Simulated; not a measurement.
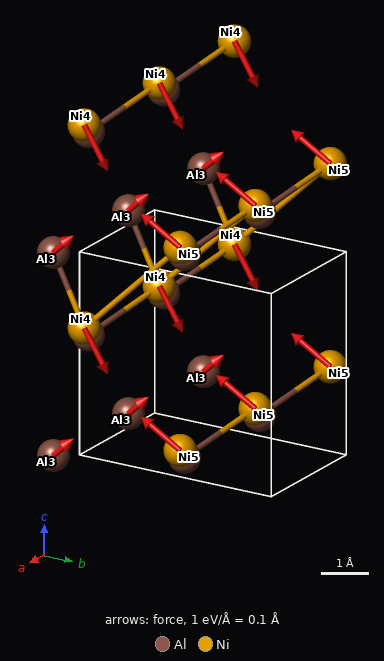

Starting geometry of solid Al3Ni2 (built on the random type) (coarse preliminary run) with the computed forces as red arrows. Style: ball-and-stick. Shown: the cell of the calculation, repeated 2 × 1 × 2 with one cell outlined, slightly off an axis.

Case: random cell with space group Amm2 (No. 38).

The calculation used DFT PBE, scalar-relativistic, plane waves, PAW. Settings: plane-wave cutoff 420 eV; k-point mesh 4 × 4 × 4; occupations gaussian; smearing width 0.1 eV; collinear spin; cell and atoms relaxed; force threshold 0.04 eV/Å; at most 70 steps.

Q: Is this structure relaxed? If not, where do the atoms go?

A: It isn't relaxed: the largest force vector, on Ni atoms, is 11.22 eV/Å. The final displacements follow the starting forces only in part (cosine between the two patterns 0.69). The largest moves relative to the cell, 0.56 Å, are those of Ni atoms. By element the largest moves are Ni 0.56 Å, Al 0.42 Å. The volume changes by −14.5 %, with a 4.251 → 4.010 Å (−5.7 %), b = c 4.471 → 4.389 Å (−1.8 %), α 96.7° → 111.0°. Some distances before and after: Ni–Ni 3.342 → 2.537 Å, Al–Ni 1.753 → 2.372 Å, Al–Ni 2.880 → 2.420 Å, Al–Ni 2.957 → 2.500 Å. Bond angles that change, for instance: Ni–Ni–Ni 180.0° → 133.0°, Al–Ni–Ni 107.6° → 74.6°, Al–Ni–Al 97.6° → 72.0°. The space group stays Amm2 (No. 38). Over 7 accepted moves (8 points after the start) the energy falls by 1241 meV per atom. The largest force component goes from 11 to 0.0041 eV/Å. Pressure: 16.05 GPa at the start and 0.03 GPa at the end. At 1 point the geometry stayed and the basis and grid were re-selected for the new cell (energy shift of less than 0.05 meV per atom at most each time). The program noted that the starting moments weren't kept. The run took about 4 core-minutes on a shared host.
